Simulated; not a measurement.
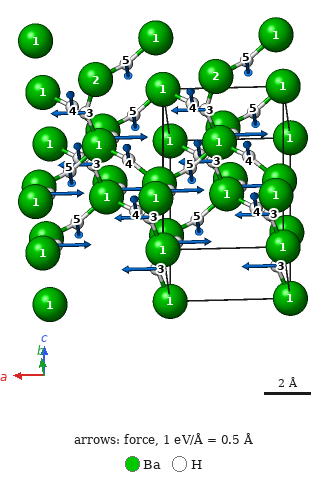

Starting geometry of solid BaH2 (built on the SiO2-122 type type) with the computed forces as blue arrows. A ball-and-stick model of the conventional cell (2 times the calculation's cell), repeated 2 × 2 × 1 with one cell outlined, seen from a free direction. Lengths and directions refer to the drawn axes.

Computed with DFT, PBEsol, plane waves, PAW. Set-up: plane-wave cutoff 420 eV; k-point mesh 6 × 6 × 6; occupations fermi dirac; smearing width 0.03 eV; no spin polarisation; cell and atoms relaxed; force threshold 0.01 eV/Å; at most 120 steps.

Is this structure relaxed? If not, where do the atoms go?

It isn't relaxed: the largest force vector, on H atoms, is 3.16 eV/Å. The atoms end up moving mostly along the starting forces (cosine between the two patterns 1.00). The largest moves relative to the cell, 1.56 Å, are those of H atoms. Ba stays in place. The drawn cell changes as follows: a = b 5.347 → 6.613 Å (+23.7 %), c 7.891 → 4.253 Å (−46.1 %); the volume changes by −17.6 %. Among the contacts that change: Ba–H 3.898 → 2.550 Å, Ba–H 1.740 → 2.803 Å, Ba–Ba 3.323 → 3.473 Å. New near contacts form: Ba–H (3.90 → 2.55 Å). Among the angles between lasting bonds that change: Ba–H–Ba 145.4° → 76.6°, H–Ba–H 110.9° → 158.1°, H–Ba–H 108.7° → 92.1°. The space group stays I-42d (No. 122). Over 21 accepted moves (24 points after the start) the energy falls by 2259 meV per atom. Largest force component: 3.2 eV/Å at the start, 0.00043 eV/Å at the end. Pressure: 35.45 GPa at the start and 0.01 GPa at the end. The line search rejected the trial step at point 17 of the run, counted from 0. At 2 points the geometry stayed and the basis and grid were re-selected for the new cell (energy shift of 9.0 meV per atom at most each time). The run took 54 s on 2 threads of Intel(R) Xeon(R) 6975P-C (Granite Rapids) (shared host), peak memory 0.44 GiB.
